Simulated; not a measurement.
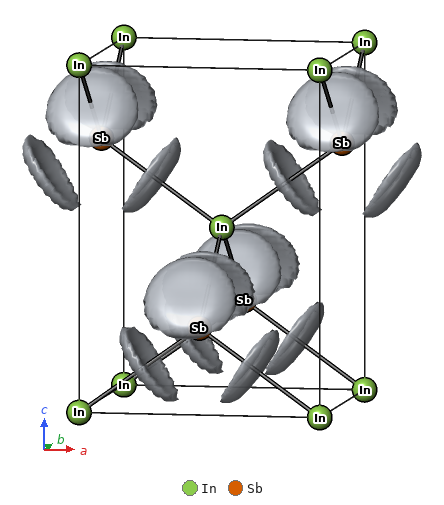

*InSb. Isosurface of the electron localisation function at 0.6 (grey), seen slightly off an axis. Only the valence region is drawn (cores and ρ < 0.01 e/Å³ removed). Sticks mark near contacts.*

Space group Imm2; a generated structure, not necessarily the stable one.

The calculation used an electronic-structure code, DFT PBE, scalar-relativistic, plane waves, PAW.

```
CELL_PARAMETERS angstrom
0.00000 0.00000 4.53623
-4.58205 0.00000 0.00000
0.00000 -6.48000 0.00000
ATOMIC_POSITIONS crystal
In 0.00000 0.00000 0.00000
Sb 0.00000 0.50000 0.75000
In 0.50000 0.50000 0.50000
Sb 0.50000 0.00000 0.25000
```

Q: Identify the bonds, lone pairs and shells in this picture.

A: The ELF exceeds this value in eight regions between bonded In–Sb atoms (shared pairs), counted in one cell of 4 atoms. Any copies at cell faces, edges or corners count once. Profiles from the grid: In–Sb (2.79 Å): the ELF peaks at about 0.65 between the atoms.

The PBE single point behind this (4 atoms in its input) took 4.3 s (wall time) on 4 threads of Intel Xeon Platinum 8259CL (Skylake/Cascade Lake), with a peak memory of 0.55 GiB. The host was shared with other jobs. The program was a development build.
